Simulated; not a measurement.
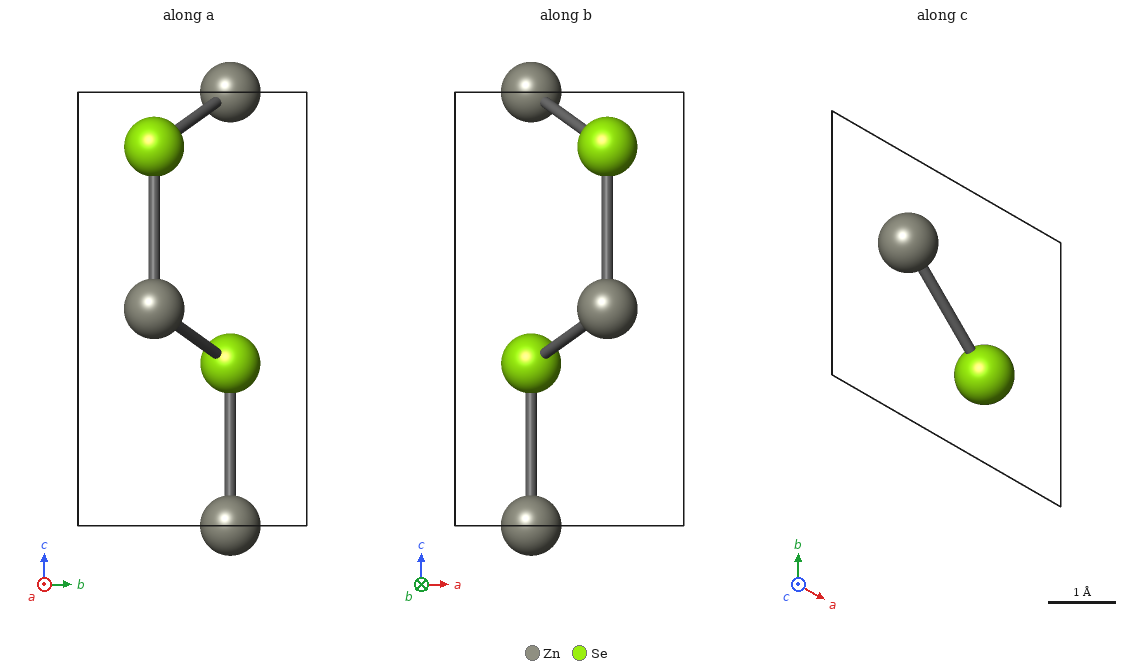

This ball-and-stick model is shown along the a axis, along the b axis and along the c axis. One conventional unit cell is outlined, and atoms on its boundary appear in each equivalent place.

Lattice parameters: a = 3.977 Å, b = 3.977 Å, c = 6.531 Å, α = 90.00°, β = 90.00°, γ = 120.00°.

> Express the structure as a table of Wyckoff sites.

Space group P6_3mc (No. 186).
```json
{"atom": "Zn", "site": "2b", "x": "0.3333", "y": "0.6667", "z": "0.0005"}
{"atom": "Se", "site": "2b", "x": "0.3333", "y": "0.6667", "z": "0.3745"}
```

The structure comes from a structure type filled with these elements by a generator (whether the compound takes this form wasn't checked). The geometry is the end of a relaxation with the program, DFT, PBEsol, plane waves, PAW.

Cost: a run of the PBEsol relaxation behind this (4 atoms in its input) took 23 s (wall time) on 2 threads (processor not recorded). The program was a development build.
